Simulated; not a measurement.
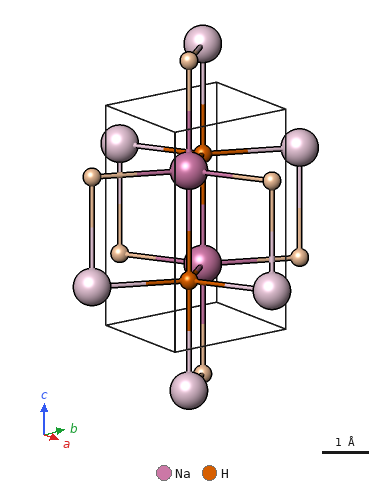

This ball-and-stick model is shown slightly off an axis. The parallelepiped is the conventional unit cell. Neighbours across the faces are drawn wherever a bond reaches them, in fainter colours.

NaH, space group P6_3/mmc (No. 194), a = 3.973 Å, b = 3.973 Å, c = 4.878 Å, α = 90.00°, β = 90.00°, γ = 120.00°. The model was built from a structure type filled with these elements by a generator (whether the compound takes this form wasn't checked). Earlier steps of the study may have refined or changed the cell and positions. A calculation with the program used it as input.

This one geometry was computed with an electronic-structure code (DFT, plane waves, PAW) at three levels of theory: PBEsol, r2SCAN and PBE.

> How does the band gap change with the level of theory?

PBEsol: a gap of 3.09 eV, indirect; PBE: a gap of 3.34 eV, indirect; r2SCAN: a gap of 3.68 eV, indirect.

> Collect the results in a table.

| level | cutoff (eV) | k-mesh of the run's cell | gap (eV) | pressure (GPa) |
| --- | --- | --- | --- | --- |
| PBEsol | 420 | 6×6×6 | 3.09 | -0.5 |
| r2SCAN | 500 | 6×6×6 | 3.68 | -0.4 |
| PBE | 420 | 6×6×6 | 3.34 | 0.0 |

Gaps are taken on the k-mesh, the band path or extra points of each run.

Wall time of the runs with 4 atoms in the input: PBEsol single point, 29 s; PBE single point, 31 s; r2SCAN single point, 41 s. They ran on one thread of Intel Xeon 6975P-C (Granite Rapids). Each time covers all that its run computed. The hosts were shared, so the times are rough. The program was a development build.
